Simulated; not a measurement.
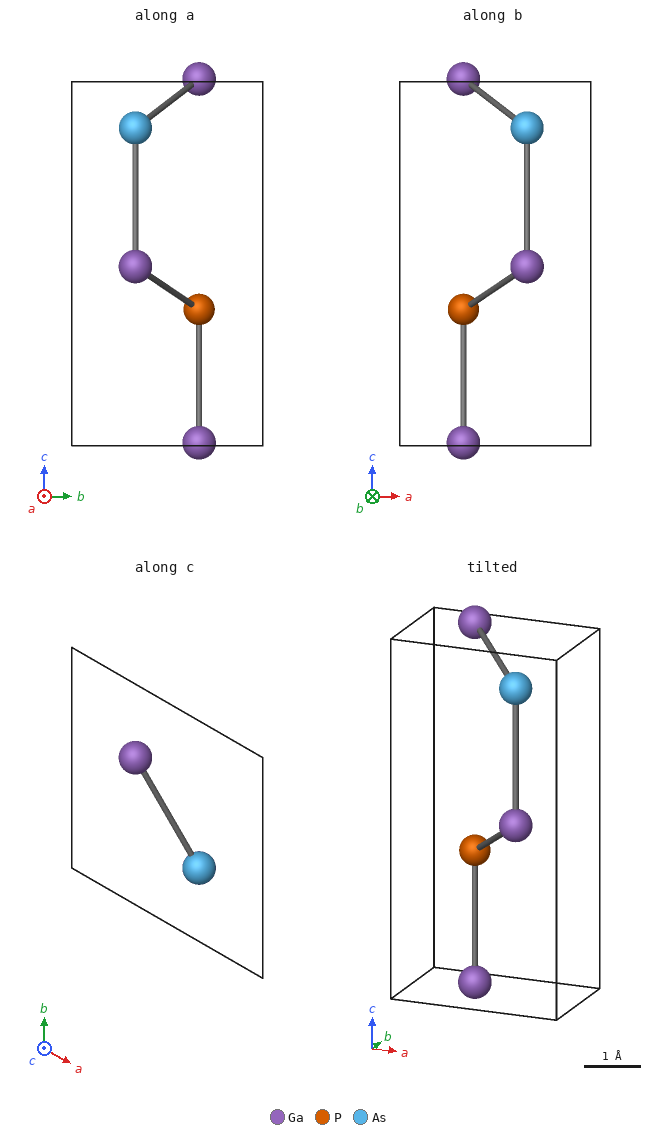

This ball-and-stick model is shown along the a axis, along the b axis, along the c axis and slightly off an axis. The outline marks the conventional unit cell.

Lattice parameters: a = 3.9631 Å, b = 3.9631 Å, c = 6.5344 Å, α = 90.000°, β = 90.000°, γ = 120.000°.

**Put the structure into a CIF with its space group and independent sites, with free fractional coordinates to two decimals.**

```cif
data_structure
_symmetry_space_group_name_H-M 'P 3 m 1'
_symmetry_Int_Tables_number 156
_cell_length_a 3.9631
_cell_length_b 3.9631
_cell_length_c 6.5344
_cell_angle_alpha 90.000
_cell_angle_beta 90.000
_cell_angle_gamma 120.000
_cell_volume 88.88
loop_
_atom_site_label
_atom_site_type_symbol
_atom_site_symmetry_multiplicity
_atom_site_Wyckoff_symbol
_atom_site_fract_x
_atom_site_fract_y
_atom_site_fract_z
_atom_site_occupancy
Ga1 Ga 1 c 0.6667 0.3333 0.49 1
Ga2 Ga 1 b 0.3333 0.6667 0.01 1
P1 P 1 b 0.3333 0.6667 0.37 1
As1 As 1 c 0.6667 0.3333 0.87 1
```

The initial geometry was a structure type filled with these elements by a generator (whether the compound takes this form wasn't checked). The geometry is the end of a relaxation with DFT PBE, scalar-relativistic, plane waves, PAW.

Cost: the PBE cell relaxation behind this (4 atoms in its input) took 64 s of wall time on one thread of AMD EPYC 7R43 (Zen 3), with a peak memory of 0.5 GiB. Command: `dft run input.yaml --threads 1 --pin off --max-ram 2560MiB --backend cpu --events-out ev --progress --plain --runs-dir out`. The host was shared, so the time is rough. The program was a development build.
